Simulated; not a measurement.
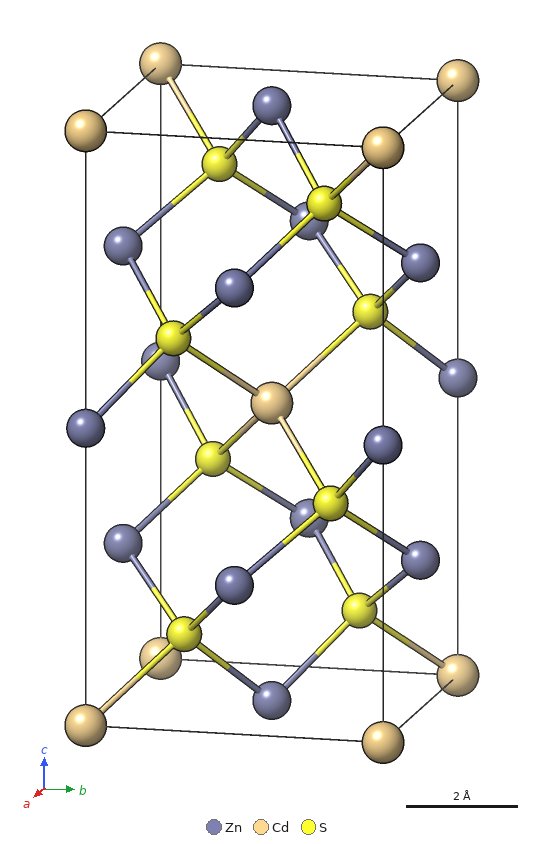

The figure gives a ball-and-stick picture of the atoms, viewed slightly off an axis. The frame is the conventional unit cell; atoms at its boundary are shown with their periodic copies. Cell: a = 5.57 Å, b = 5.57 Å, c = 11.09 Å, α = 90.00°, β = 90.00°, γ = 90.00°.

Starting structure: a structure type filled with these elements by a generator (whether the compound takes this form wasn't checked). Earlier steps of the study may have refined or changed the cell and positions. A calculation with the program used it as input.

### State composition, symmetry and coordination.

The material is Zn3CdS4. It is body-centred tetragonal, space group I-42m (No. 121). Content of the cell: 6 Zn, 2 Cd, 8 S (Z = 2). The coordination shell of Zn holds four S in a distorted tetrahedral arrangement at about 2.4 Å. Cd is coordinated by four S in a tetrahedral arrangement at about 2.5 Å. S is coordinated by three Zn and one Cd in a distorted tetrahedral arrangement (about 2.4 Å to Zn, 2.5 Å to Cd). The bonds build a three-dimensional framework.

Method used: DFT PBEsol, scalar-relativistic, plane waves, PAW. It ran with a 420 eV plane-wave basis, k-points about 0.20 Å⁻¹ apart, Gaussian smearing of 0.02 eV, no spin polarisation.

### What is the band gap, if any?

A semiconductor at this level, with a gap of 1.55 eV, direct.

### What charge does Bader's analysis assign to each element?

Zn +0.86 e; Cd +0.82 e; S -0.85 e.

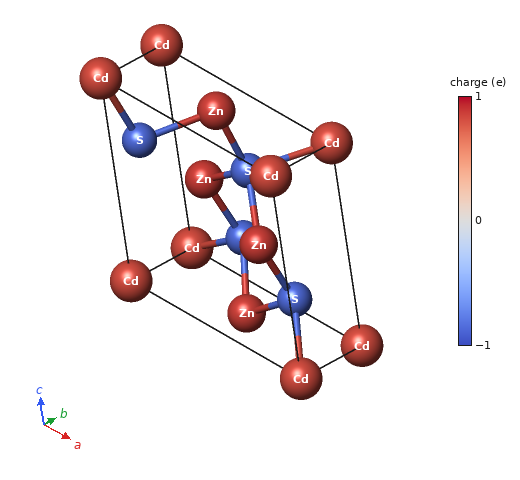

The atoms coloured by those charges. The run's cell of 8 atoms is drawn in a reduced setting, so axes and origin can differ from the first picture.

### Is the structure relaxed at this level of theory?

No. The largest force is 0.02 eV/Å. The pressure is -3.3 GPa, so the cell would contract.

Run time: the PBEsol single point behind this (8 atoms in its input) took 5.3 min of wall time on one thread of Intel Xeon at 2.7 GHz, with a peak memory of 1.2 GiB. Launch command: `dft run input.yaml --threads 1 --pin off --max-ram 2560MiB --backend cpu --events-out ev --progress --plain --runs-dir out`. The host was shared with other jobs. The program was a development build.
